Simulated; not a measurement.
```cif
data_structure
_symmetry_space_group_name_H-M 'P 1'
_symmetry_Int_Tables_number 1
_cell_length_a 3.5648
_cell_length_b 3.5648
_cell_length_c 18.5184
_cell_angle_alpha 90.000
_cell_angle_beta 90.000
_cell_angle_gamma 120.000
_cell_volume 203.80
loop_
_atom_site_label
_atom_site_type_symbol
_atom_site_fract_x
_atom_site_fract_y
_atom_site_fract_z
_atom_site_occupancy
Zr1 Zr 0.66667 0.33333 0.33322 1
Zr2 Zr 0.33333 0.66667 0.66655 1
Zr3 Zr 0.00000 0.00000 0.99988 1
S1 S 0.33333 0.66667 0.08456 1
S2 S 0.00000 0.00000 0.41789 1
S3 S 0.66667 0.33333 0.75123 1
S4 S 0.00000 0.00000 0.24889 1
S5 S 0.66667 0.33333 0.58222 1
S6 S 0.33333 0.66667 0.91556 1
```

Space group R3m; started from the 3R (MoS2) bulk prototype, which need not be the ambient phase.

Computed with DFT, r2SCAN, plane waves, PAW.

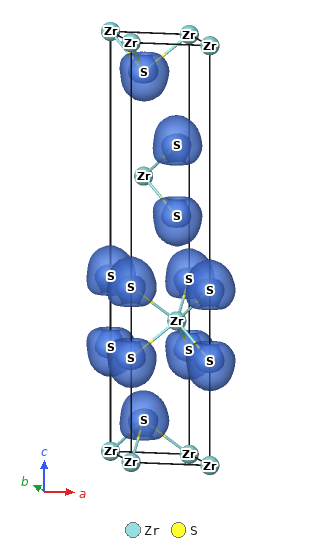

ZrS2. Isosurface of the ELF at 0.8 (blue), seen slightly off an axis. Only the valence region is drawn (cores and ρ < 0.01 e/Å³ removed). Sticks mark near contacts.

Core electrons are frozen (PAW), and the valence fields are smoothed inside the atomic spheres.

> Where are the electrons localised?

The ELF exceeds this value in six regions wrapped around S (the valence shell of each), counted in one cell of 9 atoms. Any copies at cell faces, edges or corners count once. Along the contacts the grid gives the following. Zr–S (2.58 Å): the ELF peaks at about 0.85 in the valence shell of S, 0.8 Å from its nucleus, and is about 0.45 at the midpoint.

> Does the calculation give a band gap?

It is gapped, with a Kohn–Sham gap of 0.48 eV on the k-point mesh (the band edges may lie off the mesh, which would make the gap smaller).

Timing: the r2SCAN single point behind this (3 atoms in its input) needed 6.1 s (wall time) on 4 threads of Arm Neoverse N1, with a peak memory of 0.52 GiB. The command was `dft run input.yaml --threads 4 --pin off --max-ram 3686MiB --backend cpu --events-out ev --progress --plain --runs-dir out`. The host was shared with other jobs. The program was a development build.
